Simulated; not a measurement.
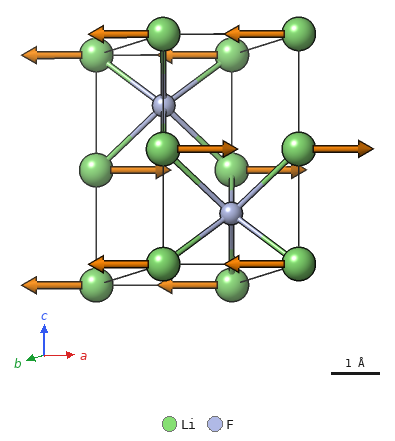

Lattice vibrations of crystalline LiF (a generated structure), space group P6₃/mmc (No. 194), at the zone centre. The optical levels lie at 164 (×2), 180 (×2), 257 (×2), 265, 362, 653 cm⁻¹. One mode is drawn. Displacements are drawn as orange arrows; their common scale and sign are arbitrary. A ball-and-stick model of the cell of the calculation, seen from a free direction.

Level of theory: DFT PBE, scalar-relativistic, plane waves, PAW. Settings: plane-wave cutoff 420 eV; k-point mesh 12 × 12 × 6; occupations fixed; no spin polarisation.

Frequencies are those without the non-analytic (LO–TO) term.

> To which level does it belong?

The level at 164 cm⁻¹. This is the E₂u mode (doubly degenerate; one member of the set is drawn), the lowest optical level, silent by symmetry (neither infrared- nor Raman-active). The F atoms stay at rest; all motion is along a; atoms of one kind move against one another, with no net shift of their sublattice.

Timing: the PBE phonon run behind this took 1.9 min on one thread of AMD EPYC 9R45 (Zen 5), with a peak memory of 1 GiB. The command was `dft run input.yaml --threads 1 --pin off --max-ram 2560MiB --backend cpu --events-out ev --progress --plain --runs-dir out`. The host was shared, so the time is rough. The program was a development build.
